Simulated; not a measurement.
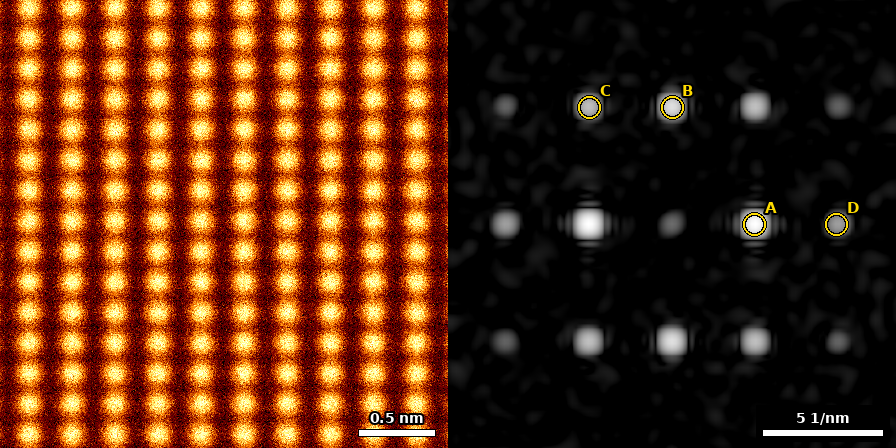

HAADF-like image of Dy (Im-3m, No. 229) along [110]. Simulated incoherent Z contrast: every atom adds Z^1.6 spread by a probe of 1.25 Å full width; channelling and multiple scattering are left out. The probe carries 15 % of its weight in a tail 2.5 times as wide. The display is stretched by a gamma of 0.65; percentages refer to the linear signal. Shot noise was added. Atomic positions: a calculation's starting geometry; the starting structure was generated, so it need not be a known form of this composition.

The right panel is the modulus of the image's Fourier transform on a logarithmic scale.

a = 4.079 Å, b = 4.079 Å, c = 4.079 Å, α = 90.00°, β = 90.00°, γ = 90.00°

### Index the marked spots and give their plane spacings (the zone axis points at the viewer; indices equivalent by symmetry, or all signs reversed, are as good).

A: (-1 1 0), d = 2.88 Å; B: (002), d = 2.04 Å; C: (1 -1 2), d = 1.67 Å; D: (-2 2 0), d = 1.44 Å. A and B enclose 90°, and every spot obeys the zone law hu + kv + lw = 0 for [110].

The calculation behind this (2 atoms in its input, 2 SCF iterations) needed 84 s (wall time) on 2 threads (processor not recorded). The program was a development build.
